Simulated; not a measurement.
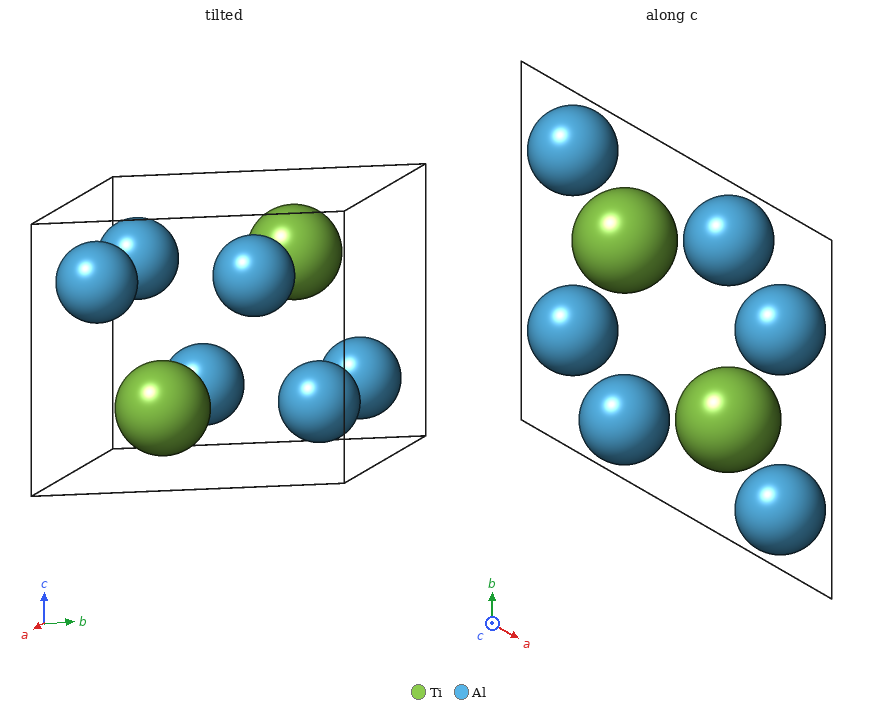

The crystal in a spheres-only representation, seen slightly off an axis and along the c axis. The conventional unit cell is drawn as a box. Cell: a = 5.57 Å, b = 5.57 Å, c = 4.73 Å, α = 90.00°, β = 90.00°, γ = 120.00°.

Starting structure: a structure type filled with these elements by a generator (whether the compound takes this form wasn't checked). Earlier steps of the study may have refined or changed the cell and positions. It went into a calculation with the program.

Notes on the structure:

Answer. It has the composition TiAl3. It belongs to space group P6_3/mmc (No. 194) and has a primitive hexagonal lattice. It has 8 atoms to the cell (2 Ti, 6 Al). Each Ti atom is coordinated by twelve Al in an anticuboctahedral arrangement at about 2.8 to 2.9 Å. Al bonds to eight Al and four Ti in an anticuboctahedral arrangement (about 2.8 to 2.9 Å to Al, 2.8 to 2.9 Å to Ti).

Level of theory and settings: DFT PBE, scalar-relativistic, plane waves, PAW, plane waves to 420 eV, the zone sampled with 12×12×8 points, Gaussian smearing of 0.1 eV, no spin polarisation.

What is the electronic character?

Answer. No gap: in this calculation bands cross the Fermi level.

Give the Bader charge of each element.

Answer. Ti +0.77 e; Al -0.26 e.

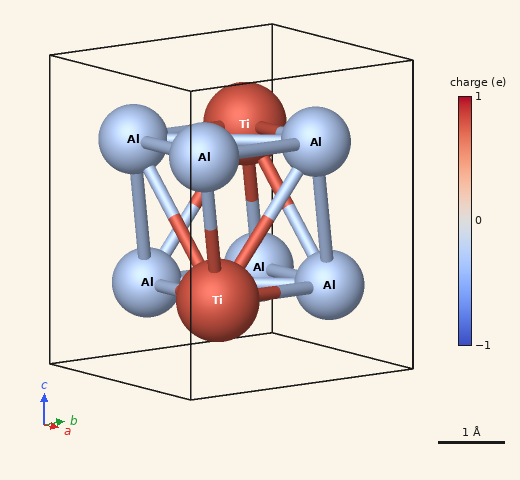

The atoms coloured by those charges. The run's cell of 8 atoms is drawn.

Is this an equilibrium geometry for the method given?

Answer. Yes. All forces vanish to within 0.01 eV/Å. The pressure is 0.0 GPa, close to zero.

Time and hardware: the PBE single point behind this (8 atoms in its input) took 92 s of wall time on one thread of AMD EPYC 9R45 (Zen 5), with a peak memory of 0.81 GiB. Launch command: `dft run input.yaml --threads 1 --pin off --max-ram 2560MiB --backend cpu --events-out ev --progress --plain --runs-dir out`. The host was shared, so the time is rough. The program was a development build.
